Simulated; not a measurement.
System Te₃Pt₂ (space group R-3m, No. 166); source of the atomic positions: the end point of a relaxation with DFT PBE, scalar-relativistic, plane waves, PAW; the starting structure was generated, so it need not be a known form of this composition.

```xyz
15
Lattice="4.0353 0.0000 0.0000 -2.0177 3.4947 0.0000 0.0000 0.0000 25.8142" Properties=species:S:1:pos:R:3 pbc="T T T"
Te    0.0000    0.0000    0.0000
Te    0.0000    2.3298   22.8161
Te    0.0000    0.0000   20.2077
Pt    2.0177    1.1649   18.9203
Pt    2.0177    1.1649   24.1034
Te    2.0177    1.1649    8.6047
Te    0.0000    0.0000    5.6066
Te    2.0177    1.1649    2.9982
Pt    0.0000    2.3298    1.7108
Pt    0.0000    2.3298    6.8939
Te    0.0000    2.3298   17.2095
Te    2.0177    1.1649   14.2113
Te    0.0000    2.3298   11.6029
Pt    0.0000    0.0000   10.3156
Pt    0.0000    0.0000   15.4987
```

Bonds are taken as Pt–Te below 3.3 Å; no other contact counts. Simplification: prune 0- and 1-connected atoms, fold 2-connected ones into links.

Derive the underlying net.

The result is a trinodal (3,6,6)-connected, two-periodic (layers) net: Te(6c) is a 3-connected node; Pt is a 6-connected node; Te(3a) is a 6-connected node, in the ratio 2:2:1. The layers lie parallel to (001).

```
  node  links  point symbol         coordination sequence
Te(6c)      3            4³  3 12 19 39 30 54 42 72 54 90
    Pt      6         4⁹·6⁶  6 12 28 24 45 36 63 48 81 60
Te(3a)      6        4¹²·6³  6 18 18 36 30 54 42 72 54 90
```

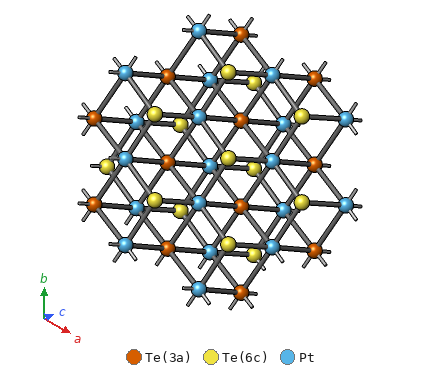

Nodes are coloured by topological kind. One layer is drawn. Edges to nodes outside the piece are drawn as stubs.

Time and hardware: the PBE cell relaxation behind this (5 atoms in its input) took 4.4 min (wall time) on one thread (processor not recorded). The program was a development build.
